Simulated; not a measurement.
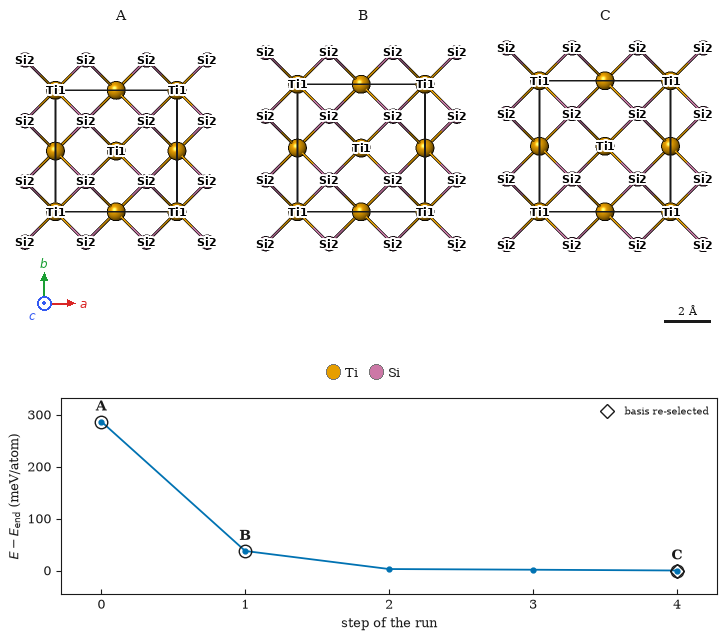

Frames of a relaxation of crystalline TiSi (built on the zinc blende type) (coarse preliminary run), marked on the history of the run. Style: ball-and-stick. Shown: the conventional cell (4 times the calculation's cell), along the c axis. Lengths and directions refer to the drawn axes.

These are results of DFT r2SCAN, scalar-relativistic, plane waves, PAW, not measurements. Settings: plane-wave cutoff 500 eV; k-point mesh 6 × 6 × 6; occupations gaussian; smearing width 0.1 eV; no spin polarisation; cell and atoms relaxed; force threshold 0.05 eV/Å; at most 80 steps.

Describe the path.

Answer. After 3 accepted moves (4 points after the start) the energy has fallen by 287 meV per atom. All forces vanish by symmetry, so only the cell relaxes. Pressure: 21.55 GPa at the start and 0.10 GPa at the end. The SCF was repeated once at an unchanged geometry on a basis and grid sized afresh for the cell, which shifted the energy by 1.5 meV per atom at most. No atom moves by more than 0.005 Å relative to the cell. Cell: a = b = c 5.367 → 5.790 Å (+7.9 %). Volume +25.6 %. Some distances before and after: Ti1–Si2 2.324 → 2.507 Å. The space group stays F-43m (No. 216). Energy changes below include the shifts from bases selected anew. From step 0 to 1: volume +15.6 %, energy −249 meV per atom. From step 1 to 4: volume +8.6 %, energy −37.6 meV per atom.

```
step  E − E(0), meV/atom  pressure, GPa  volume, Å³/atom                      note
   0                0.00          21.55           19.321                          
   1             -249.15           6.35           22.340                          
   2             -283.92           1.13           23.895                          
   3             -285.22           0.10           24.260                          
   4             -286.74           0.10           24.260  same geometry, new basis
```

Timing: a run of the r2SCAN cell relaxation behind this (2 atoms in its input) took 24 s on one thread of Intel Xeon Platinum 8259CL (Skylake/Cascade Lake), with a peak memory of 0.49 GiB. Command: `dft run input.yaml --threads 1 --pin off --max-ram 2560MiB --backend cpu --events-out ev --progress --plain --runs-dir out`. The host was shared, so the time is rough. The program was a development build.
